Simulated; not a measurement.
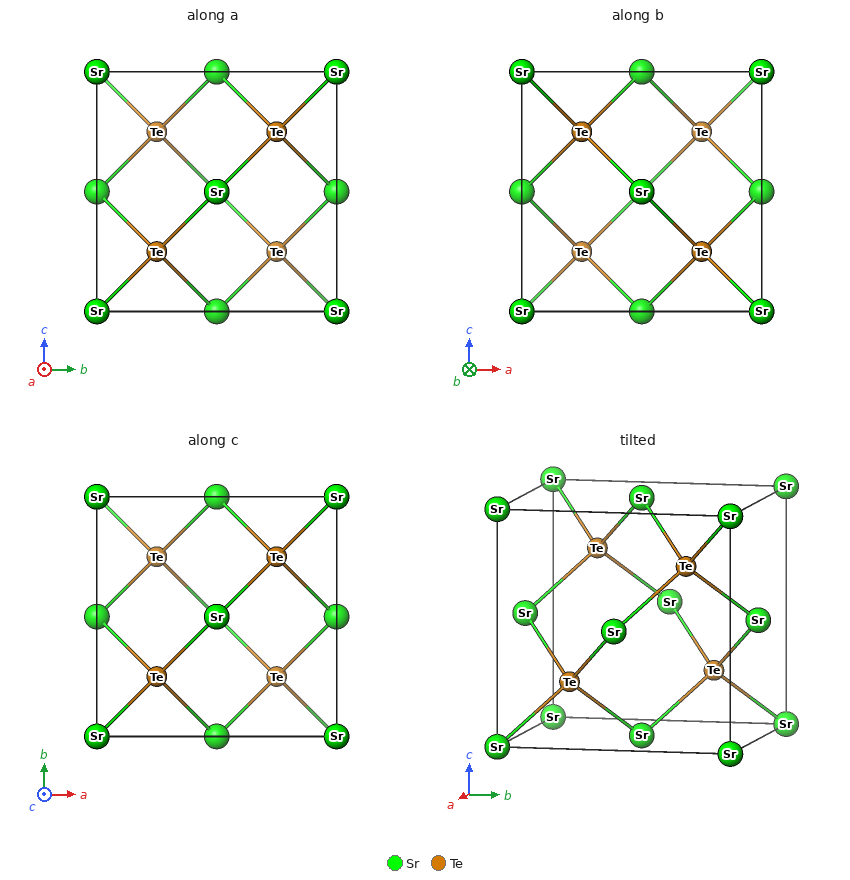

This ball-and-stick model is shown along the a axis, along the b axis, along the c axis and slightly off an axis. Thin lines show the conventional unit cell, with boundary atoms drawn in all their periodic places.

Lattice parameters: a = 7.4700 Å, b = 7.4700 Å, c = 7.4700 Å, α = 90.000°, β = 90.000°, γ = 90.000°.

Express the structure as a CIF with its space group and independent sites.

```cif
data_structure
_symmetry_space_group_name_H-M 'F -4 3 m'
_symmetry_Int_Tables_number 216
_cell_length_a 7.4700
_cell_length_b 7.4700
_cell_length_c 7.4700
_cell_angle_alpha 90.000
_cell_angle_beta 90.000
_cell_angle_gamma 90.000
_cell_volume 416.83
loop_
_atom_site_label
_atom_site_type_symbol
_atom_site_symmetry_multiplicity
_atom_site_Wyckoff_symbol
_atom_site_fract_x
_atom_site_fract_y
_atom_site_fract_z
_atom_site_occupancy
Sr1 Sr 4 a 0.0000 0.0000 0.0000 1
Te1 Te 4 d 0.2500 0.2500 0.7500 1
```

Its origin is a structure type filled with these elements by a generator (whether the compound takes this form wasn't checked). Earlier steps of the study may have refined or changed the cell and positions. It was run through an electronic-structure code as a DFT input.

Timing: the PBE single point behind this (8 atoms in its input) took 4.6 s on one thread of AMD EPYC 9R45 (Zen 5), with a peak memory of 0.62 GiB. Launch command: `dft run input.yaml --threads 1 --pin off --max-ram 2048MiB --backend cpu --events-out ev --progress --plain --runs-dir out`. The host was shared with other jobs. The program was a development build.
